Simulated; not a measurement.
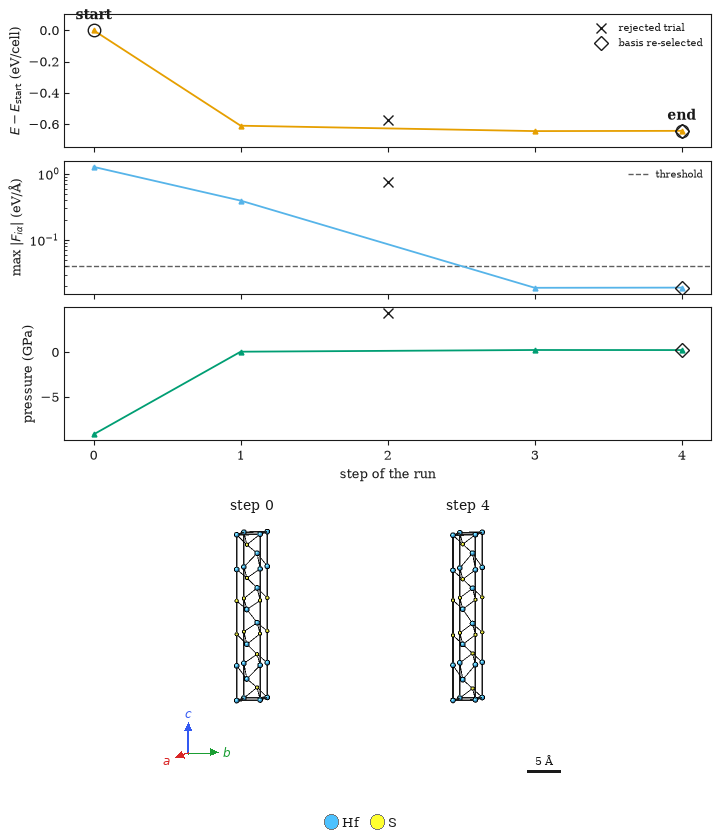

First and last geometry of a relaxation of solid Hf$_{3}$S$_{2}$ (built on the tetradymite_166 type) (coarse preliminary run), with the history of the run. A ball-and-stick model of the conventional cell (3 times the calculation's cell), seen slightly off an axis. Lengths and directions refer to the drawn axes.

Case: anti-tetradymite type (R-3m, No. 166).

These are results of DFT PBE, scalar-relativistic, plane waves, PAW, not measurements.

Input
```yaml
crystal:
  lattice:
    - [1.8532853201, 1.0699947784, 8.5909175481]
    - [-1.8532853201, 1.0699947784, 8.5909175481]
    - [0.0, -2.1399895569, 8.5909175481]
  atoms:
    - { symbol: Hf, position: [0.0, 0.0, 0.0] }
    - { symbol: Hf, position: [0.2095, 0.2095, 0.2095] }
    - { symbol: Hf, position: [0.7905, 0.7905, 0.7905] }
    - { symbol: S, position: [0.4, 0.4, 0.4] }
    - { symbol: S, position: [0.6, 0.6, 0.6] }
basis:
  ecutwfc: 420
kpoints:
  mp_grid: { grid: [6, 6, 6] }
hamiltonian:
  xc: pbe
scf:
  occupations: { method: gaussian, width: 0.1 }
  lower_state_search: "off"
output:
  forces: true
  stress: true
  eigenvalues: true
relax:
  adjacent_minimum: "off"
  f_tol: 0.04
  max_steps: 70
  cell: { stress_tol: 0.4 }
```

Command:
```bash
dft run input.yaml --threads 1 --pin off --max-ram 2560MiB --backend cpu --events-out ev --progress --plain --runs-dir out
```

**Read the history and describe the run.**

It converged. The largest moves relative to the cell, 0.15 Å, are those of S4 and S5. S4 goes along −c. Largest moves by element: S 0.15 Å, Hf 0.09 Å. The drawn cell changes as follows: a = b 3.707 → 3.545 Å (−4.4 %), c 25.773 → 25.682 Å (−0.4 %); the volume changes by −8.8 %. Among the contacts that change: Hf1–S4 2.744 → 2.572 Å, Hf2–Hf3 3.075 → 3.142 Å, Hf2–S5 2.598 → 2.556 Å. Among the angles between lasting bonds that change: Hf2–Hf3–Hf2 74.1° → 68.7°, Hf2–Hf3–S4 96.9° → 101.2°, Hf1–S4–Hf3 175.8° → 179.5°. The space group stays R-3m (No. 166). Over 2 accepted moves (4 points after the start) the energy falls by 0.642 eV per cell of the calculation. Largest force component: 1.3 eV/Å at the start, 0.019 eV/Å at the end. The pressure goes from −9.17 to 0.23 GPa. The line search rejected the trial step at point 2 of the run, counted from 0. The SCF was repeated once at an unchanged geometry on a basis and grid sized afresh for the cell, which shifted the energy by 1.5 meV per cell of the calculation at most.

Timing: the PBE cell relaxation behind this (5 atoms in its input) took 30 s (wall time) on one thread of Intel Xeon 6975P-C (Granite Rapids), with a peak memory of 0.5 GiB. The host was shared, and the program was a development build.
